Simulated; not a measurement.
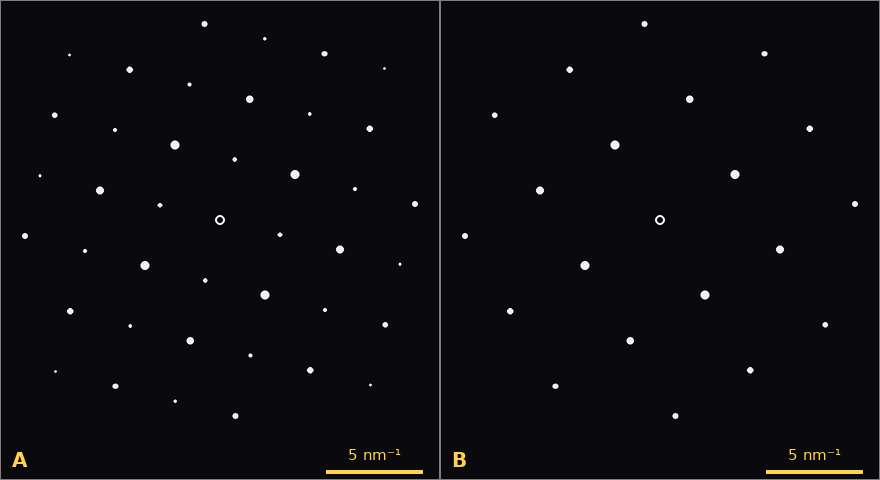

Two kinematic electron diffraction simulations (100 kV, B = 0.5 Å²) along [110] of FeRh, space group Cmmm (No. 65), a = 4.29 Å, b = 4.39 Å, c = 3.09 Å. In one, Fe and Rh are ordered as in the structure; in the other they share their sites at random (average scattering factor, positions unchanged, diffuse scattering left out). Structure: the geometry relaxed with the program, DFT, PAW plane waves, r2scan+U; the starting structure was generated, so it need not be a known form of this composition.

Question: Which pattern belongs to the ordered crystal, and which reflections tell?

Answer: A is ordered. It has superlattice reflections such as 0 0 1, 1 -1 0, 1 -1 -2, 1 -1 2 (d = 3.09 Å for the first), whose structure factor is proportional to f(Fe) − f(Rh); they vanish when the two elements are mixed, because the mixed crystal has a smaller primitive cell, and only the fundamental reflections remain.

Cost: the run behind this (2 atoms in its input) took 4.2 min (wall time) on 2 threads of Intel Xeon 6975P-C (Granite Rapids). The host was shared, so the time is rough. The program was a development build.
